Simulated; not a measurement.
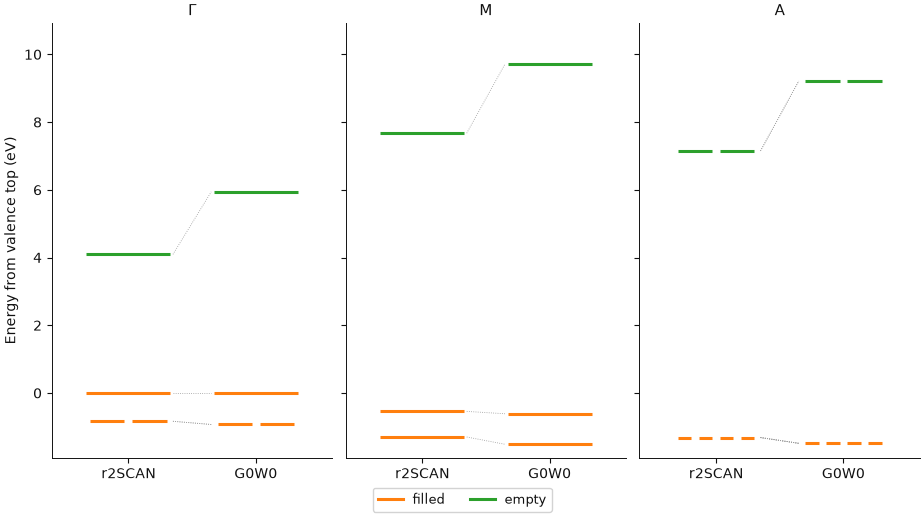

Levels at Γ, M and A in r2SCAN and in G0W0, each set counted from its own valence top. Degenerate partners of corrected states are drawn at the same energy.

System: MgO, space group P6_3/mmc, 4 atoms in the cell, relaxed with r2SCAN; a = 3.484 Å, c = 4.185 Å (hexagonal axes). Starting point: r2SCAN, norm-conserving set, no spin polarisation, no spin-orbit coupling, 6×6×4 k mesh, 1290 eV cutoff, fixed occupations. Many-body step: G0W0 with empty bands 165, screening cutoff 140 eV and frequency treatment contour deformation.

**What does G0W0 do to the gap?**

Over the k points that were corrected, the smallest gap goes from 4.10 eV in r2SCAN (direct at Γ) to 5.94 eV in G0W0 (direct at Γ), a change of +1.84 eV (+45 %).

**What are the quasiparticle weights at the band edges?**

The quasiparticle weight (renormalisation factor) lies between 0.79 and 0.86 for the top filled and first empty levels.

**Is the correction a rigid shift of the empty levels?**

Counted from the valence top, the lowest empty level moves by +1.84 eV at Γ, +2.04 eV at M and +2.06 eV at A; over the 10 points that were corrected the shifts run from +1.84 to +2.08 eV: a spread of 0.24 eV on a mean of 2.01 eV, so one scissor shift describes this level only roughly. The top filled level also moves against the valence top, by −0.17 eV at A.

```csv
k point,r2SCAN direct gap (eV),G0W0 direct gap (eV)
Γ,4.09,5.94
M,8.22,10.33
A,8.47,10.70
```

The potentials were made for another functional. The usual form of MgO is rocksalt. Bands, cutoffs and mesh are finite, so these values aren't at the basis limit.

Run time: the run behind this (4 atoms in its input) took 4.2 min of wall time on 2 threads of Arm Neoverse V1, with a peak memory of 0.77 GiB. Command: `dft run input.yaml --threads 2 --pin off --max-ram 3686MiB --backend cpu --events-out ev --progress --plain --runs-dir out`. The host was shared, so the time is rough. The program was a development build.
